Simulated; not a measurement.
## Run report: BN, band-structure calculation

BN (P-6m2, 4 atoms in the cell), computed with DFT HSE06, scalar-relativistic, plane waves, PAW, no spin polarisation (unnamed code).

The structure was made by a generator, so it may or may not be a known phase.

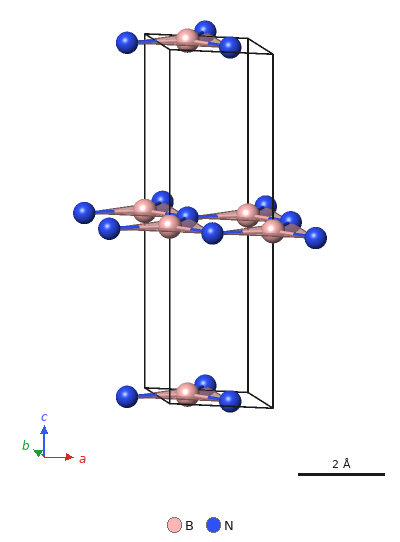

Figure 1. The input geometry (polyhedral view of the cell of the calculation, seen slightly off an axis; polyhedra are completed across the faces of the cell). An atom can appear more than once, as a periodic image.

**The input**
```yaml
crystal:
  lattice:
    - [2.5121490623, 0.0, 0.0]
    - [-1.2560745311, 2.175584906, 0.0]
    - [0.0, 0.0, 8.3518967055]
  atoms:
    - { symbol: B, position: [0.0, 0.0, 0.5] }
    - { symbol: B, position: [0.3333333333, 0.6666666667, 0.0] }
    - { symbol: "N", position: [0.3333333333, 0.6666666667, 0.5] }
    - { symbol: "N", position: [0.6666666667, 0.3333333333, 0.0] }
basis:
  ecutwfc: 420
kpoints:
  mp_grid: { grid: [12, 12, 2] }
  band_path:
    path:
      - [[0.0, 0.0, 0.0], [0.5, 0.0, 0.0], [0.33333333, 0.33333333, 0.0], [0.0, 0.0, 0.0], [0.0, 0.0, 0.5], [0.5, 0.0, 0.5], [0.33333333, 0.33333333, 0.5], [0.0, 0.0, 0.5]]
      - [[0.5, 0.0, 0.5], [0.5, 0.0, 0.0]]
      - [[0.33333333, 0.33333333, 0.5], [0.33333333, 0.33333333, 0.0]]
    npoints: 4
hamiltonian:
  xc: hse06
scf:
  occupations: { method: gaussian, width: 0.02 }
output:
  forces: true
  stress: true
  eigenvalues: true
  populations: true
  dos: { projected: true, de: 0.02 }
  bader: false
  write_density: true
  write_potential: true
  elf: true
  volumetric_format: npy
```

Launched with:
```bash
dft run input.yaml --threads 1 --pin off --max-ram 2560MiB --backend cpu --events-out ev --progress --plain --runs-dir out
```

**The program's output**
```
Warning: output.stress: scf.convergence.dr2_threshold = 1e-7 eV (the SCF's general default) is looser than the 4e-10 eV advised for a printed stress (1e-10 eV for each atom of the cell: 4). What an SCF threshold leaves in a stress goes as its square root, and in the free energy as the threshold itself, and one threshold admits the most on a small cell: of the crystals measured, under no hybrid functional and no lock of the moments, on runs that ended without the residual-converged pass, on stresses that held no estimate of that error, the worst erred by over 100 MPa in a component at 1e-7 eV an atom and by under 5 at 1e-10. Set scf.convergence.dr2_threshold to 4e-10 eV or tighter. The threshold is an SCF's pass mark: one that does not reach it within its budget of iterations ends unconverged, or closes short of it on a stop that the run arms, and scf.convergence.dr2_threshold's page says what that costs each kind of run
Warning: output.stress: scf.exx.energy_threshold = 1e-6 eV is looser than the 4e-8 eV advised for a stress under a hybrid functional (1e-8 eV for each atom of the cell: 4). Every SCF of the exchange loop can meet its threshold on dr2 while the loop round them stops early: no threshold on dr2 bounds what that leaves in the stress. Set scf.exx.energy_threshold to 4e-8 eV or tighter. The threshold is the loop's pass mark: a loop that does not reach it within its budget of cycles ends unconverged, and scf.exx.energy_threshold's page has the law
Engine: dft, x86_64-unknown-linux-gnu
Pseudopotentials: kind: paw
Pseudopotential: B, paw, valence charge 3, recommended cutoff 420 eV (normal), B.paw
Pseudopotential: N, paw, valence charge 5, recommended cutoff 420 eV (normal), N.paw
Functional definition: HSE06
  parameter a = 0.25
  parameter omega = 0.11/bohr
  exchange = pbe_x - a*pbe_x_sr(omega) + a*exact_x_sr(omega)
  correlation = pbe_c
Crystal: 4 atoms, lattice volume = 45.646 Å³
Basis set: ecut = 420 eV, 885 PW (Γ), exchange–correlation on 36×36×120 points (8 copies of the dense FFT grid, shifted against one another)
Bands: 12, of which v1, the nominal top of the filled ones, is band 8 counted from 1 (7 counted from 0)
Symmetry: 12 space group operations
Space group: P-6m2 (ITA 187), of the structure as read, at distance tolerance 3.6e-5 Å
k-points: 38 of 288 (time reversal used)
Non-local potential: B, projectors of the file, l = 0: 2, l = 1: 2, l = 2: 1
Non-local potential: N, projectors of the file, l = 0: 2, l = 1: 2, l = 2: 1
PAW form: soft (Blöchl's): semilocal exchange-correlation on the pseudo side does not see the compensation charge
PAW frozen core: B, regenerated for the run's functional, and the local potential with it (the file was generated under x = pbe(κ = 0.804, μ = 0.2195149727645171), c = pbe(β = 0.06672455060314922))
PAW frozen core: N, regenerated for the run's functional, and the local potential with it (the file was generated under x = pbe(κ = 0.804, μ = 0.2195149727645171), c = pbe(β = 0.06672455060314922))
PAW one-centre angular grid: B, 110 points (default); XC on 64 Gauss nodes
PAW one-centre angular grid: N, 110 points (default); XC on 64 Gauss nodes
Initial density: superposition of atomic densities (neutral atoms: chi_scale 0, normalization atom), corrected by the library's trained network
Initial wavefunctions: pseudopotential atomic-orbital guess
Functional: x = pbe(κ = 0.804, μ = 0.2195149727645171), c = pbe(β = 0.06672455060314922), warm-up for x = pbe(κ = 0.804, μ = 0.2195149727645171) + 0.25 (exact − pbe) at short range (hse, ω = 0.20786987370883472 Å⁻¹), c = pbe(β = 0.06672455060314922); HSE06 as pw.x's `hse` composes it (authors' and Libxc's form: `xc: wpbeh`)
SCF iter   1: F=—  HF=-1084.857529 eV  |F-HF|=—  |Δ(HF+E_count)|=         —  Δρ=3.88e-3  dr2=2.37e-3  ethr=1.77e-3  ⟨swp⟩=8.6  Hψ=2367  notcnv=0
preconditioner: auto → none  [insulator: Δε(μ)=4.324 eV  Ē_g=15.355 eV  σ=0.020 eV  W_gap=1.00  n_scr=6 (ndim 8)  ℏωp=22.0 eV  f_vac=0.233  D(μ)=0.00/eV (n_scr^D=0)]
SCF iter   2: F=-1084.859058 eV  HF=-1084.858675 eV  |F-HF|=3.83e-4  |Δ(HF+E_count)|=   1.15e-3  Δρ=1.67e-3  dr2=3.73e-4  ethr=1.48e-5  ⟨swp⟩=4.7  Hψ=1429  notcnv=0  defer=31
SCF 1 stopped early in 2 iterations: F = -1084.859058 eV  dr2 = 3.73e-4
  greatest PAW one-centre occupation: 0.796 electrons in one spin orbital (limit 2), on the N atom at site 2 (counted from 0), in its partial waves of l = 0
Initial density: handed on by an earlier stage of this run
Initial wavefunctions: those handed on with the density
Functional: x = pbe(κ = 0.804, μ = 0.2195149727645171) + 0.25 (exact − pbe) at short range (hse, ω = 0.20786987370883472 Å⁻¹), c = pbe(β = 0.06672455060314922); HSE06 as pw.x's `hse` composes it (authors' and Libxc's form: `xc: wpbeh`)
Exchange kernel: α = 0.2500, screened, ω = 0.2079 Å⁻¹, Wigner–Seitz truncation, v(0) = 1044.0157 eV·Å³, q-mesh 12×12×2, nearest image of the exchange supercell L = 16.70 Å, pair-density grid 12×12×40, without the augmentation charges, whose exchange is taken in its separable form by FFT convolution over the k-point mesh (sized by the pseudopotential files, 15×15×60 at the most), smooth part of the exact exchange by density-matrix convolution
Frozen-core exchange: fock
SCF iter   1: F=—  HF=-1085.062882 eV  |F-HF|=—  |Δ(HF+E_count)|=         —  Δρ=7.12e-3  dr2=1.54e-2  ethr=2.33e-5  ⟨swp⟩=6.9  Hψ=2125  notcnv=0
preconditioner: auto → none  [insulator: Δε(μ)=5.438 eV  Ē_g=17.545 eV  σ=0.020 eV  W_gap=1.00  n_scr=6 (ndim 8)  ℏωp=22.0 eV  f_vac=0.231  D(μ)=0.00/eV (n_scr^D=0)]
SCF iter   2: F=—  HF=-1085.058145 eV  |F-HF|=—  |Δ(HF+E_count)|=   4.74e-3  Δρ=3.40e-3  dr2=2.53e-3  ethr=2.33e-5  ⟨swp⟩=3.1  Hψ=1308  notcnv=0
SCF iter   3: F=—  HF=-1085.063502 eV  |F-HF|=—  |Δ(HF+E_count)|=   5.36e-3  Δρ=1.60e-3  dr2=1.01e-3  ethr=1.17e-5  ⟨swp⟩=4.0  Hψ=1210  notcnv=0  defer=11
iter 4 solved again at ethr=3.52e-8 eV; its pass at ethr=6.05e-6 eV (dr2=5.63e-6 eV) is discarded
SCF iter   4: F=—  HF=-1085.063199 eV  |F-HF|=—  |Δ(HF+E_count)|=   3.04e-4  Δρ=1.82e-4  dr2=2.61e-5  ethr=3.52e-8  ⟨swp⟩=3.3  Hψ=1954  notcnv=0
SCF iter   5: F=—  HF=-1085.063310 eV  |F-HF|=—  |Δ(HF+E_count)|=   1.11e-4  Δρ=2.37e-4  dr2=2.21e-5  ethr=3.52e-8  ⟨swp⟩=4.0  Hψ=1216  notcnv=0  defer=1
SCF iter   6: F=-1085.063312 eV  HF=-1085.063304 eV  |F-HF|=8.39e-6  |Δ(HF+E_count)|=   6.55e-6  Δρ=3.63e-5  dr2=1.80e-6  ethr=3.52e-8  ⟨swp⟩=3.5  Hψ=1114  notcnv=0
SCF 2 stopped early in 6 iterations: F = -1085.063312 eV  dr2 = 1.80e-6
  greatest PAW one-centre occupation: 0.798 electrons in one spin orbital (limit 2), on the N atom at site 2 (counted from 0), in its partial waves of l = 0
hybrid outer 1: dexx = +6.561e-3 eV, tail = 1.35e-5 eV
Exchange kernel: α = 0.2500, screened, ω = 0.2079 Å⁻¹, Wigner–Seitz truncation, v(0) = 1044.0157 eV·Å³, q-mesh 12×12×2, nearest image of the exchange supercell L = 16.70 Å, pair-density grid 12×12×40, without the augmentation charges, whose exchange is taken in its separable form by FFT convolution over the k-point mesh (sized by the pseudopotential files, 15×15×60 at the most), smooth part of the exact exchange by density-matrix convolution
Frozen-core exchange: fock
SCF iter   1: F=—  HF=-1085.063395 eV  |F-HF|=—  |Δ(HF+E_count)|=         —  Δρ=3.91e-5  dr2=2.64e-7  ethr=4.22e-7  ⟨swp⟩=5.8  Hψ=1317  notcnv=0
preconditioner: auto → none  [insulator: Δε(μ)=5.463 eV  Ē_g=17.544 eV  σ=0.020 eV  W_gap=1.00  n_scr=6 (ndim 8)  ℏωp=22.0 eV  f_vac=0.234  D(μ)=0.00/eV (n_scr^D=0)]
SCF iter   2: F=—  HF=-1085.063395 eV  |F-HF|=—  |Δ(HF+E_count)|=   1.70e-7  Δρ=2.00e-5  dr2=9.50e-8  ethr=1.43e-9  ⟨swp⟩=3.8  Hψ=1152  notcnv=0  defer=12
SCF iter   3: F=-1085.063395 eV  HF=-1085.063395 eV  |F-HF|=2.63e-9  |Δ(HF+E_count)|=   1.55e-8  Δρ=6.33e-6  dr2=4.48e-9  ethr=4.98e-10  ⟨swp⟩=2.9  Hψ=856  notcnv=0  defer=10
SCF 3 converged in 3 iterations: F = -1085.063395 eV  dr2 = 4.48e-9
  Residual-converged pass: ⟨swp⟩=3.8  Hψ=1129  notcnv=0  max |occ|·‖R‖ = 2.4e-6 eV (tolerance 2.4e-6 eV)  dr2=4.14e-9  dr2_onsite=1.03e-9  max |Δocc| = 0.0e0
```

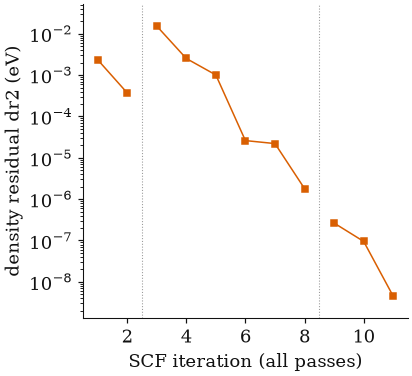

Figure 2. Convergence of the self-consistent field: density residual dr2 against the SCF iteration. The run starts with a semilocal functional; after that each stretch between dotted lines is one SCF of the hybrid functional between two exact rebuilds of the exchange operator by the outer loop. Early passes are stopped at a loose threshold. The passes take 2, 6 and 3 iterations.

```
hybrid outer 2: dexx = +2.370e-7 eV, tail = 1.47e-8 eV, Δε = 1.22e-3 eV (about 4.39e-5 eV left of the loop's levels)
NSCF: frozen V_eff on 39 k-points
hybrid SCF converged: 2 outer / 9 inner (+2 warm-up), last move |dexx| = 2.37e-7 eV, tail = 1.47e-8 eV
Stability not checked: this state was not tested for a lower state beside it, because the functional holds exact exchange (a hybrid, or Hartree-Fock), whose exchange loop this test does not read (fock_operator; see scf.lower_state_search)
Free energy (F): -1085.063395 eV
Frozen-core exchange: fock
Harris-Foulkes:  -1085.063395 eV  (|F-HF|=2.63e-9)
Internal energy: -1085.063395 eV  (E = F + TS)
E sigma→0 (E₀):  -1085.063395 eV
Fermi energy:    4.483991 eV
--- Per-component energies (eV) ---
  E_band       = -97.737716
  E_kinetic    = 365.554137
  E_local      = -956.679367  (includes V_loc(G=0)·N_el)
  E_nonlocal   = 113.404903
  E_hartree    = 339.365038
  E_xc         = -148.898808
  E_vxc        = -182.890132  (∫ρ·V_xc dr)
  E_exx        = -38.653215  (= α·E_x^exact, valence–valence)
  E_paw        = -410.121551  (= ΣΔE_a)
  E_vpaw       = -38.550981  (= ΣTr[D̂ρ^β])
  E_aug_tail   = 0.000198  (compensation charges beyond the density's cutoff)
  E_ewald      = -348.965316
  E_core_change = -0.069406  (= ΣΔE_core)
  E_smearing   = -0.000000  (= −TS)
  E_closure    = -0.000009  (closes the sum)
  Σ components = -1085.063395   (vs F -1085.063395, Δ=0.00e0)
--- Forces (eV/Å), atoms counted from 1 ---
  atom   1  B     -0.00000000    -0.00000000    -0.00000000
  atom   2  B      0.00000000     0.00000000    -0.00000000
  atom   3  N      0.00000000     0.00000000    -0.00000000
  atom   4  N      0.00000000     0.00000000    -0.00000000
  max |Σ_I F_I| component: 1.39e-16 eV/Å
--- Stress (GPa, compression-positive) ---
       -5.877713       0.000000      -0.000000
        0.000000      -5.877713      -0.000000
       -0.000000      -0.000000      -0.055850
  P = ⅓ Tr σ = -3.9371 GPa (-39.371 kbar)
--- Band table (eV; the first three rows and the last of 38) ---
  k-point 0: bands = ["-17.6707", "-17.6277", "-4.2358", "-3.6091", "0.1448", "0.1448", "0.1535", "0.1535", "7.2155", "10.7640", "13.3779", "15.0224"]
  k-point 1: bands = ["-17.6535", "-17.6453", "-3.9415", "-3.9338", "0.1445", "0.1445", "0.1531", "0.1531", "8.5658", "8.5686", "15.0254", "15.0254"]
  k-point 2: bands = ["-17.5265", "-17.4843", "-4.0356", "-3.4163", "-0.4571", "-0.4477", "-0.1289", "-0.1199", "7.4573", "10.8843", "13.6144", "14.9085"]
  k-point 37: bands = ["-13.7361", "-13.7275", "-6.8582", "-6.8505", "-6.2141", "-6.2058", "1.7435", "1.7524", "7.8087", "7.8145", "14.9125", "15.1460"]
--- Löwdin populations: 4 sites ---
  site symbol       q [e]
     0      B      2.5491
     1      B      2.5494
     2      N      5.3827
     3      N      5.3830
  spilling = 0.008479 (of n_electrons = 16.000000)
```

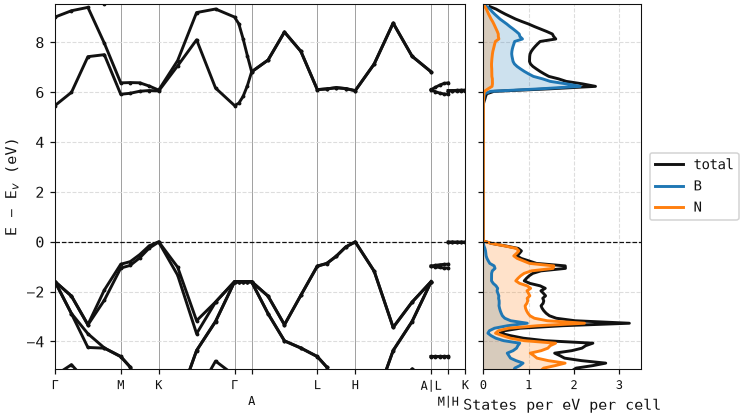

Figure 3. Band structure along Γ–M–K–Γ–A–L–H–A|L–M|H–K and density of states (projected on Löwdin-orthogonalised atomic shells), with energies from the valence-band top. There is a gap of 5.46 eV on this path, indirect, from K to Γ.

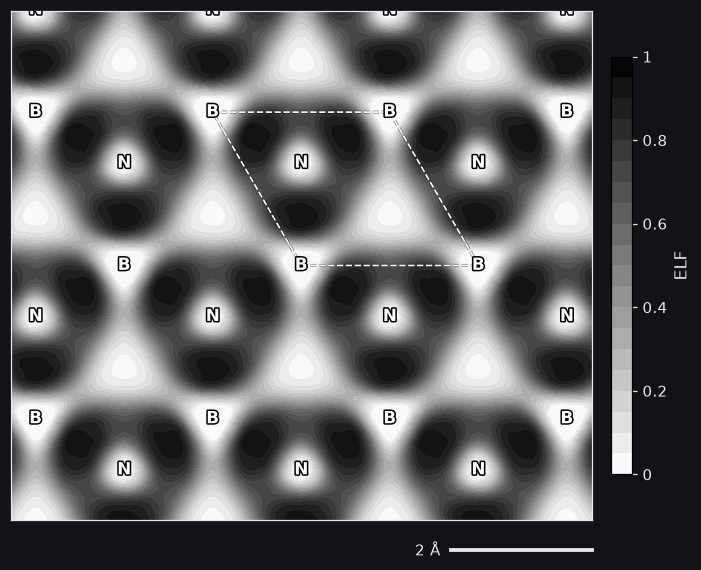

Figure 4. ELF on the (001) plane of the conventional cell. B–N (1.45 Å): the ELF peaks at about 0.95 between the atoms, which marks a shared but strongly polarised pair. The plotted fields are those of the smooth pseudo-waves, so they aren't physical inside the PAW spheres.

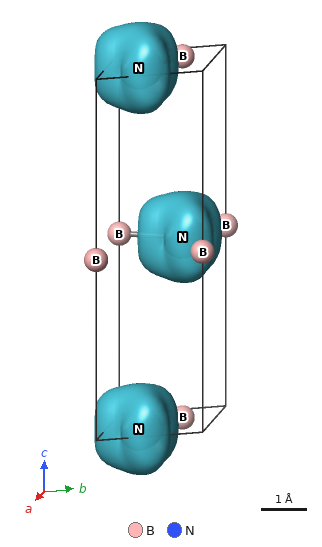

Figure 5. Isosurface of the electron localisation function at 0.7 (cyan), seen slightly off an axis. Core shells and regions of very low density are left out. Sticks mark near contacts. The outline is the cell set on symmetry axes.

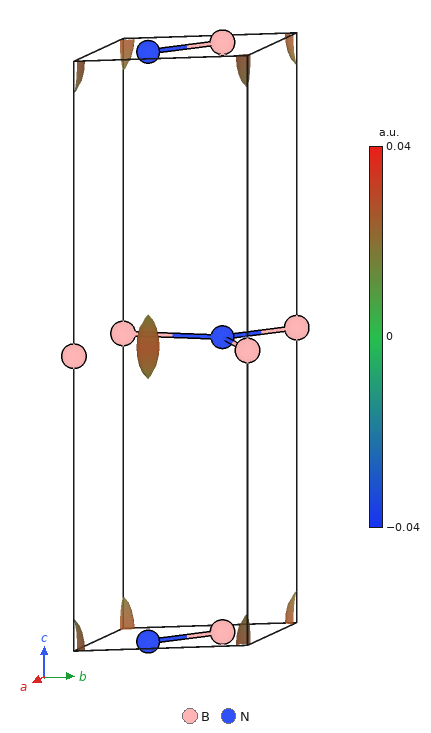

Figure 6. Non-covalent interaction (NCI) plot: the surface where the reduced density gradient is 0.4, for densities under 0.05 a.u., coloured by sign(λ₂)ρ; seen slightly off an axis. The outline is the cell set on symmetry axes.

**Key numbers**

| quantity | value |
| --- | --- |
| outcome | converged |
| space group (tolerance 0.01 Å) | P-6m2 (187) |
| electrons treated | 16 |
| free energy | −1085.0634 eV |
| Fermi energy | 4.484 eV |
| gap on the k-point mesh | 5.46 eV |
| gap on the band path | 5.46 eV |
| pressure | −3.94 GPa |
| largest force (length of the vector) | under 0.001 eV/Å |
| hardware | 1 thread of Intel Xeon @ 2.70GHz, 189 GiB of memory available, shared host |
| wall time | 10 min |
| peak memory | 1.5 GiB |

**Remarks**

Warnings of the run: the exchange loop's threshold is looser than advised for the stress; the SCF threshold is looser than advised for the printed stress.
